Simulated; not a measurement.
Cell and atoms:

```yaml
crystal:
  lattice:
    - [2.83166, 0.00000, 0.00000]
    - [-1.41583, 2.45229, 0.00000]
    - [0.00000, 0.00000, 9.34544]
  atoms:
    - { symbol: Ag, position: [0.33333, 0.66667, 0.25000] }
    - { symbol: Ag, position: [0.66667, 0.33333, 0.75000] }
    - { symbol: Ag, position: [0.00000, 0.00000, 0.00000] }
    - { symbol: Ag, position: [0.00000, 0.00000, 0.50000] }
```

Question: Characterise the structure given above.

Answer: The element is silver. It belongs to space group P6_3/mmc (No. 194) and has a primitive hexagonal lattice. Prototype: double hexagonal close-packed (α-La type). The cell holds four atoms. About every Ag there are twelve Ag at 2.83 to 2.85 Å. The bonds build a three-dimensional framework.

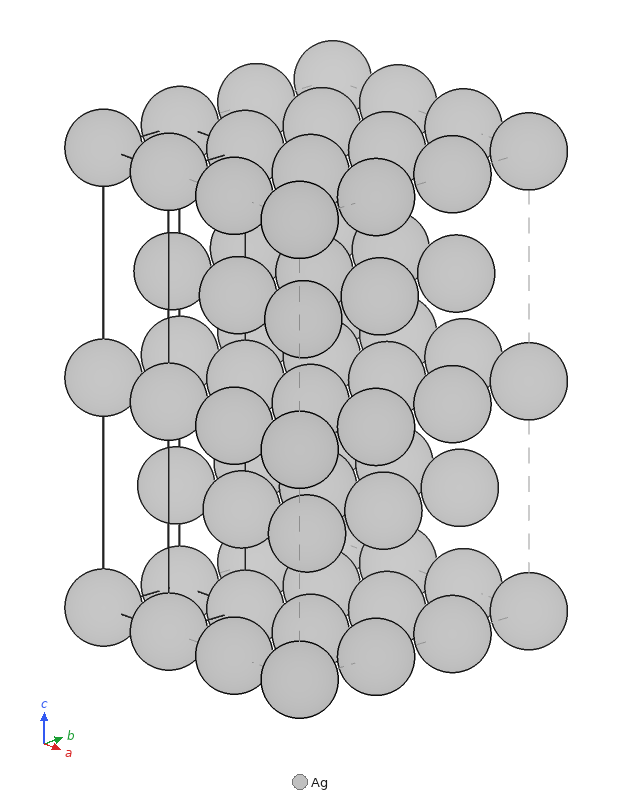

The crystal in a spheres-only representation, seen slightly off an axis. A 3×3×1 array of cells is drawn; the conventional unit cell has the solid edges.

Origin of the cell: a structure based on an entry of the Crystallography Open Database. Earlier steps of the study may have refined or changed the cell and positions. A calculation with the program used it as input.

At this level of theory the cell isn't at rest (compressed, at 15 GPa), so its distances can differ from those at equilibrium, the more so the softer the solid.

Cost: the revPBE equation of state behind this (4 atoms in its input) needed 3.2 s of wall time on 2 threads (processor not recorded). The program was a development build.
